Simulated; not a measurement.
## Band-structure calculation, with input and output: AlN

- system: AlN (P3m1, 16 atoms in the cell)
- method: DFT PBE, scalar-relativistic, plane waves, PAW, no spin polarisation

The structure was made by a generator, so it may or may not be a known phase.

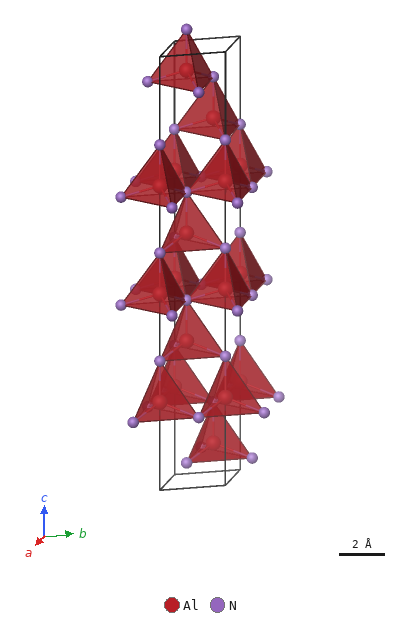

Fig. 1: The structure (polyhedral view of the cell of the calculation, seen slightly off an axis; polyhedra are completed across the faces of the cell).

### Key numbers

- outcome: converged
- space group (tolerance 0.01 Å): P3m1 (156)
- electrons treated: 64
- free energy: −7393.8495 eV
- Fermi energy: 8.725 eV
- gap on the k-point mesh: 3.80 eV
- gap on the band path: 3.80 eV
- pressure: 0.04 GPa
- largest force (length of the vector): 0.005 eV/Å
- hardware: 1 thread of Arm Neoverse V1, 24 GiB of memory available, shared host
- wall time: 4.3 min
- peak memory: 0.91 GiB

### The input
```yaml
crystal:
  lattice:
    - [3.1205481798, 0.0, 0.0]
    - [-1.5602740899, 2.7024739975, 0.0]
    - [0.0, 0.0, 20.223272516]
  atoms:
    - { symbol: Al, position: [0.3333333333, 0.6666666667, 0.8275378463] }
    - { symbol: Al, position: [0.0, 0.0, 0.701993676] }
    - { symbol: Al, position: [0.6666666667, 0.3333333333, 0.3285430435] }
    - { symbol: Al, position: [0.6666666667, 0.3333333333, 0.5774947966] }
    - { symbol: Al, position: [0.0, 0.0, 0.4530010407] }
    - { symbol: Al, position: [0.3333333333, 0.6666666667, 0.0774965761] }
    - { symbol: Al, position: [0.0, 0.0, 0.2030452226] }
    - { symbol: Al, position: [0.6666666667, 0.3333333333, 0.953032547] }
    - { symbol: "N", position: [0.6666666667, 0.3333333333, 0.0472290494] }
    - { symbol: "N", position: [0.6666666667, 0.3333333333, 0.6716969751] }
    - { symbol: "N", position: [0.3333333333, 0.6666666667, 0.9222574549] }
    - { symbol: "N", position: [0.0, 0.0, 0.2977693788] }
    - { symbol: "N", position: [0.0, 0.0, 0.7967316767] }
    - { symbol: "N", position: [0.0, 0.0, 0.5471976555] }
    - { symbol: "N", position: [0.3333333333, 0.6666666667, 0.1722443472] }
    - { symbol: "N", position: [0.6666666667, 0.3333333333, 0.4227287135] }
basis:
  ecutwfc: 420
kpoints:
  mp_grid: { grid: [12, 12, 2] }
  band_path:
    path:
      - [[0.0, 0.0, 0.0], [0.5, 0.0, 0.0], [0.33333333, 0.33333333, 0.0], [0.0, 0.0, 0.0], [0.0, 0.0, 0.5], [0.5, 0.0, 0.5], [0.33333333, 0.33333333, 0.5], [0.0, 0.0, 0.5]]
      - [[0.5, 0.0, 0.5], [0.5, 0.0, 0.0]]
      - [[0.33333333, 0.33333333, 0.5], [0.33333333, 0.33333333, 0.0]]
    npoints: 10
hamiltonian:
  xc: pbe
scf:
  occupations: { method: gaussian, width: 0.02 }
  n_extra_bands: 40
output:
  forces: true
  stress: true
  eigenvalues: true
  populations: true
  dos: { projected: true, de: 0.02, nscf_kmesh: { grid: [18, 18, 3] } }
  bader: false
  write_density: true
  write_potential: true
  elf: true
  volumetric_format: npy
```

Command:
```bash
dft run input.yaml --threads 1 --pin off --max-ram 2560MiB --backend cpu --events-out ev --progress --plain --runs-dir out
```

### The program's output
```
scf.n_extra_bands = 40 over 32 filled bands (N_el = 64.0): the run solves 72 bands
Engine: dft, aarch64-unknown-linux-gnu
Pseudopotentials: kind: paw
Pseudopotential: Al, paw, valence charge 3, recommended cutoff 420 eV (normal), Al.paw
Pseudopotential: N, paw, valence charge 5, recommended cutoff 420 eV (normal), N.paw
Functional definition: PBE
  parameter kappa = 0.804
  parameter beta = 0.06672455060314922
  exchange = pbe_x(kappa = kappa, mu = beta*pi^2/3)
  correlation = pbe_c(beta = beta)
Crystal: 16 atoms, lattice volume = 170.547 Å³
Basis set: ecut = 420 eV, 3307 PW (Γ), exchange–correlation on 48×48×288 points (8 copies of the dense FFT grid, shifted against one another)
Bands: 72, of which v1, the nominal top of the filled ones, is band 32 counted from 1 (31 counted from 0)
Symmetry: 6 space group operations
Space group: P3m1 (ITA 156), of the structure as read, at distance tolerance 5.5e-5 Å
k-points: 38 of 288 (time reversal used)
Non-local potential: Al, projectors of the file, l = 0: 2, l = 1: 2, l = 2: 1
Non-local potential: N, projectors of the file, l = 0: 2, l = 1: 2, l = 2: 1
PAW form: soft (Blöchl's): semilocal exchange-correlation on the pseudo side does not see the compensation charge
PAW one-centre angular grid: Al, 110 points (default); XC on 64 Gauss nodes
PAW one-centre angular grid: N, 110 points (default); XC on 64 Gauss nodes
Initial density: superposition of atomic densities (neutral atoms: chi_scale 0, normalization atom), corrected by the library's trained network
Initial wavefunctions: pseudopotential atomic-orbital guess
Functional: x = pbe(κ = 0.804, μ = 0.2195149727645171), c = pbe(β = 0.06672455060314922)
SCF iter   1: F=—  HF=-7393.850405 eV  |F-HF|=—  |Δ(HF+E_count)|=         —  Δρ=9.20e-4  dr2=5.52e-3  ethr=1.77e-3  ⟨swp⟩=5.6  Hψ=13009  notcnv=0  defer=605
preconditioner: auto → none  [insulator: Δε(μ)=3.832 eV  Ē_g=16.312 eV  σ=0.020 eV  W_gap=1.00  n_scr=14 (ndim 8)  ℏωp=22.7 eV  f_vac=0.000  D(μ)=0.00/eV (n_scr^D=0)  ε∞_Penn≈2.9]
SCF iter   2: F=—  HF=-7393.850053 eV  |F-HF|=—  |Δ(HF+E_count)|=   3.52e-4  Δρ=5.97e-4  dr2=3.28e-3  ethr=8.62e-6  ⟨swp⟩=2.2  Hψ=3925  notcnv=0  defer=1179
SCF iter   3: F=—  HF=-7393.849843 eV  |F-HF|=—  |Δ(HF+E_count)|=   2.10e-4  Δρ=2.71e-4  dr2=1.01e-3  ethr=5.12e-6  ⟨swp⟩=2.5  Hψ=2233  notcnv=0  defer=1179
SCF iter   4: F=—  HF=-7393.849644 eV  |F-HF|=—  |Δ(HF+E_count)|=   1.99e-4  Δρ=1.61e-4  dr2=2.70e-4  ethr=1.58e-6  ⟨swp⟩=2.7  Hψ=2347  notcnv=0  defer=1179
SCF iter   5: F=—  HF=-7393.849613 eV  |F-HF|=—  |Δ(HF+E_count)|=   3.09e-5  Δρ=1.08e-4  dr2=8.22e-5  ethr=4.23e-7  ⟨swp⟩=2.7  Hψ=2345  notcnv=0  defer=1179
SCF iter   6: F=—  HF=-7393.849531 eV  |F-HF|=—  |Δ(HF+E_count)|=   8.12e-5  Δρ=3.83e-5  dr2=1.25e-5  ethr=1.28e-7  ⟨swp⟩=2.2  Hψ=2740  notcnv=0  defer=1225
SCF iter   7: F=—  HF=-7393.849529 eV  |F-HF|=—  |Δ(HF+E_count)|=   2.63e-6  Δρ=1.61e-5  dr2=1.72e-6  ethr=1.96e-8  ⟨swp⟩=2.0  Hψ=2412  notcnv=0  defer=1233
SCF iter   8: F=-7393.849528 eV  HF=-7393.849528 eV  |F-HF|=4.29e-8  |Δ(HF+E_count)|=   4.61e-7  Δρ=4.06e-6  dr2=5.54e-8  ethr=1.56e-10  ⟨swp⟩=14.7  Hψ=20951  notcnv=0
SCF 1 converged in 8 iterations: F = -7393.849528 eV  dr2 = 5.54e-8
  greatest PAW one-centre occupation: 0.787 electrons in one spin orbital (limit 2), on the N atom at site 15 (counted from 0), in its partial waves of l = 0
```

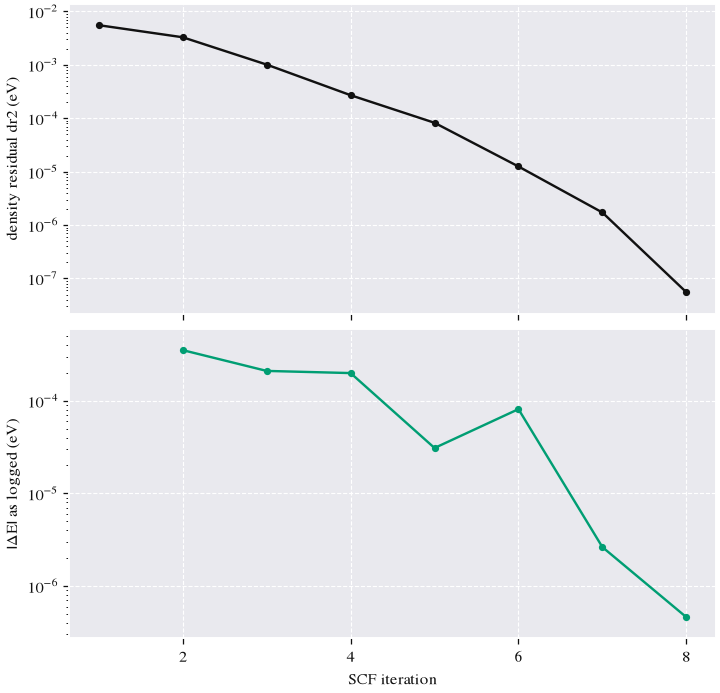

Fig. 2: Convergence of the self-consistent field: density residual dr2 and size of the energy change against the SCF iteration. The residual falls at every step.

```
NSCF: frozen V_eff on 93 k-points
NSCF: frozen V_eff on 101 k-points
SCF converged after 8 iterations
Free energy (F): -7393.849528 eV
Harris-Foulkes:  -7393.849528 eV  (|F-HF|=4.29e-8)
Internal energy: -7393.849528 eV  (E = F + TS)
E sigma→0 (E₀):  -7393.849528 eV
Fermi energy:    8.724555 eV
--- Per-component energies (eV) ---
  E_band       = 110.573415
  E_kinetic    = 1268.383728
  E_local      = -1803.322270  (includes V_loc(G=0)·N_el)
  E_nonlocal   = 442.260353
  E_hartree    = 624.680385
  E_xc         = -812.656719
  E_vxc        = -861.053050  (∫ρ·V_xc dr)
  E_paw        = -4760.280189  (= ΣΔE_a)
  E_vpaw       = -185.056676  (= ΣTr[D̂ρ^β])
  E_aug_tail   = 0.000779  (compensation charges beyond the density's cutoff)
  E_ewald      = -2352.915595
  E_smearing   = -0.000000  (= −TS)
  E_closure    = -0.000000  (closes the sum)
  Σ components = -7393.849528   (vs F -7393.849528, Δ=0.00e0)
--- Forces (eV/Å), atoms counted from 1 ---
  atom   1  Al     0.00000000    -0.00000000     0.00175977
  atom   2  Al     0.00000000    -0.00000000    -0.00174099
  atom   3  Al    -0.00000000     0.00000000     0.00332946
  atom   4  Al     0.00000000     0.00000000     0.00097787
  atom   5  Al    -0.00000000    -0.00000000     0.00085457
  atom   6  Al     0.00000000     0.00000000     0.00140813
  atom   7  Al     0.00000000     0.00000000     0.00307259
  atom   8  Al     0.00000000    -0.00000000     0.00529135
  atom   9  N     -0.00000000     0.00000000    -0.00518881
  atom  10  N      0.00000000    -0.00000000    -0.00040061
  atom  11  N      0.00000000     0.00000000    -0.00186147
  atom  12  N      0.00000000     0.00000000    -0.00197004
  atom  13  N     -0.00000000     0.00000000     0.00044213
  atom  14  N     -0.00000000     0.00000000    -0.00093143
  atom  15  N      0.00000000    -0.00000000    -0.00234091
  atom  16  N      0.00000000    -0.00000000    -0.00280693
  max |Σ_I F_I| component: 1.05e-4 eV/Å
--- Stress (GPa, compression-positive) ---
        0.043975       0.000000       0.000000
        0.000000       0.043975       0.000000
        0.000000       0.000000       0.018628
  P = ⅓ Tr σ = 0.0355 GPa (0.355 kbar)
--- Band table (eV; the first three rows and the last of 38) ---
  k-point 0: bands = ["-8.1391", "-7.9143", "-7.8446", "-7.2690", "-7.2663", "-6.5233", "-6.4684", "-6.0777", "0.9987", "1.7332", "1.8087", "3.5653", "3.5668", "5.5950", "5.6680", "6.1099", "6.1099", "6.2368", "6.2368", "6.2899", "6.2899", "6.4451", "6.4451", "6.4597", "6.4597", "6.6150", "6.6150", "6.6658", "6.6658", "6.7797", "6.7797", "6.8264", "10.8141", "11.7230", "11.8485", "13.0852", "13.1016", "13.5107", "13.6956", "13.8174", "16.5953", "16.7436", "17.0780", "17.3058", "17.3788", "17.7722", "17.7722", "17.9396", "17.9396", "18.1262", "18.1262", "18.3943", "18.5561", "18.5561", "18.5971", "18.5971", "18.6923", "19.0162", "19.0162", "19.3099", "19.3099", "19.4244", "19.6270", "19.6270", "21.7428", "21.7428", "22.3028", "22.3028", "22.3097", "23.0302", "23.0302", "23.0773"]
  k-point 1: bands = ["-8.1193", "-8.0098", "-7.6309", "-7.5949", "-6.8822", "-6.8714", "-6.2474", "-6.1467", "1.1501", "1.2614", "2.5721", "2.6066", "4.5981", "4.6268", "6.1103", "6.1103", "6.2264", "6.2264", "6.3181", "6.3181", "6.3844", "6.3844", "6.4157", "6.5240", "6.5369", "6.5369", "6.5635", "6.5635", "6.6845", "6.6845", "6.7776", "6.7776", "11.0515", "11.1821", "12.4698", "12.5396", "13.3818", "13.4977", "13.6695", "13.8131", "16.6085", "16.7344", "17.0364", "17.1812", "17.7639", "17.7639", "17.7970", "17.9222", "17.9383", "17.9383", "18.2333", "18.2333", "18.3122", "18.3122", "18.7714", "18.7714", "19.0181", "19.0181", "19.0669", "19.2651", "19.3009", "19.3009", "19.5944", "19.5944", "21.8336", "21.8336", "22.3057", "22.3057", "22.3205", "22.7347", "22.7347", "23.0173"]
  k-point 2: bands = ["-8.0520", "-7.8295", "-7.7599", "-7.1931", "-7.1904", "-6.4626", "-6.4074", "-6.0268", "1.1034", "1.8079", "1.8838", "3.5517", "3.5536", "5.3865", "5.4446", "5.7287", "5.8757", "5.9347", "5.9969", "6.1274", "6.1550", "6.1853", "6.1939", "6.2991", "6.3753", "6.3852", "6.4808", "6.5496", "6.5852", "6.6365", "6.7643", "6.7957", "11.2487", "12.0109", "12.1290", "13.2998", "13.3174", "13.8364", "14.0183", "14.1479", "15.9285", "16.0678", "16.6620", "16.9200", "17.0518", "17.5417", "18.0030", "18.0268", "18.0709", "18.1649", "18.3587", "18.3990", "18.4389", "18.5328", "18.7116", "18.7504", "18.8006", "18.9148", "19.1137", "19.1636", "19.4288", "19.4396", "19.6272", "19.7489", "20.6781", "21.1207", "21.6304", "22.0253", "22.1353", "22.4563", "23.1674", "23.4416"]
  k-point 37: bands = ["-5.8004", "-5.7860", "-5.6825", "-5.6608", "-5.6551", "-5.6458", "-5.5370", "-5.5205", "2.1307", "2.1370", "2.2582", "2.3069", "2.3919", "2.4557", "2.6178", "2.6494", "2.7609", "2.9622", "3.1732", "3.4374", "3.6212", "3.7044", "3.8227", "4.1681", "4.9391", "5.0704", "5.0907", "5.3712", "5.3786", "5.7571", "5.8656", "5.9408", "12.2461", "12.5174", "12.7925", "13.0628", "13.0732", "14.2304", "14.2510", "14.9865", "14.9866", "15.3500", "15.3658", "15.8049", "16.7005", "16.8173", "16.9735", "16.9787", "18.2112", "18.3192", "18.3786", "18.4944", "18.7581", "18.7625", "18.8736", "18.9981", "19.5427", "19.5800", "19.6625", "19.7929", "20.0048", "20.9647", "21.0365", "21.8787", "21.9342", "22.0658", "22.3858", "22.6509", "22.7702", "23.1337", "23.2944", "23.8308"]
--- Löwdin populations: 16 sites ---
  site symbol       q [e]
     0     Al      1.9363
     1     Al      1.9237
     2     Al      1.9230
     3     Al      1.9101
     4     Al      1.9105
     5     Al      1.9241
     6     Al      1.9363
     7     Al      1.9230
     8      N      6.0199
     9      N      6.0205
    10      N      6.0097
    11      N      6.0097
    12      N      6.0039
    13      N      6.0265
    14      N      6.0037
    15      N      6.0261
  spilling = 0.007703 (of n_electrons = 64.000000)
```

### File populations.tsv
```
# site	symbol	l	j	q
# orbitals = lowdin
# n_electrons = 64.000000
# spilling = 0.007703
0	Al	0_3S	-	0.573462
0	Al	1_3P	-	1.362838
1	Al	0_3S	-	0.567363
1	Al	1_3P	-	1.356346
2	Al	0_3S	-	0.570801
2	Al	1_3P	-	1.352218
3	Al	0_3S	-	0.564758
3	Al	1_3P	-	1.345316
4	Al	0_3S	-	0.564604
4	Al	1_3P	-	1.345888
5	Al	0_3S	-	0.567290
5	Al	1_3P	-	1.356823
6	Al	0_3S	-	0.573467
6	Al	1_3P	-	1.362859
7	Al	0_3S	-	0.570886
7	Al	1_3P	-	1.352143
8	N	0_2S	-	1.401899
8	N	1_2P	-	4.618031
9	N	0_2S	-	1.401587
9	N	1_2P	-	4.618867
10	N	0_2S	-	1.404470
10	N	1_2P	-	4.605214
11	N	0_2S	-	1.404496
11	N	1_2P	-	4.605219
12	N	0_2S	-	1.403710
12	N	1_2P	-	4.600150
13	N	0_2S	-	1.402167
13	N	1_2P	-	4.624289
14	N	0_2S	-	1.403681
14	N	1_2P	-	4.600048
15	N	0_2S	-	1.402531
15	N	1_2P	-	4.623583
```

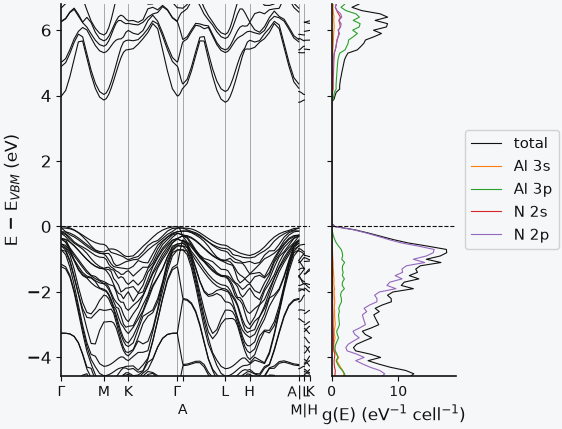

Fig. 3: Band structure along Γ–M–K–Γ–A–L–H–A|L–M|H–K and density of states (projected on Löwdin-orthogonalised atomic shells), with energies from the valence-band top. There is a gap of 3.80 eV on this path, indirect, from Γ to L.

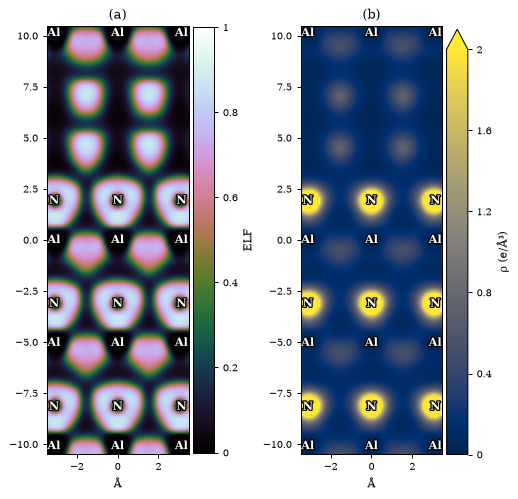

Fig. 4: (a) ELF; (b) valence charge density (pseudo) on the (010) plane of the conventional cell. The section cuts through Al and N sites. Al–N (1.92 Å): the density is about 0.66 e/Å³ at the midpoint; the ELF is about 0.90 at the midpoint. Away from the nuclei the density in this plane falls to 0.04 e/Å³ at its lowest. In a PAW calculation such maps are meaningful between the atoms, not at the nuclei.

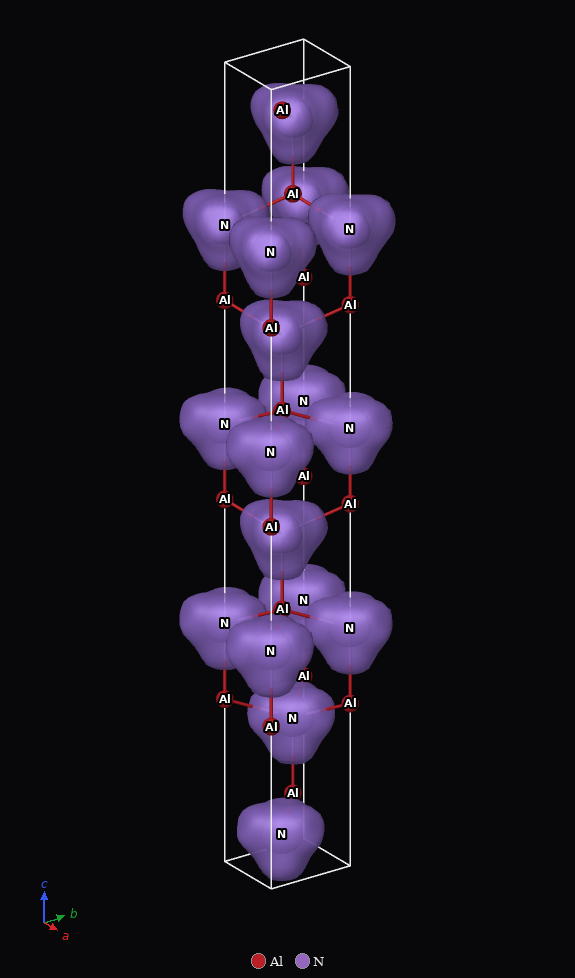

Fig. 5: Isosurface of the electron localisation function at 0.75 (purple), seen slightly off an axis. Only the valence region is drawn (cores and ρ < 0.01 e/Å³ removed). Sticks mark near contacts. The outline is the cell set on symmetry axes.
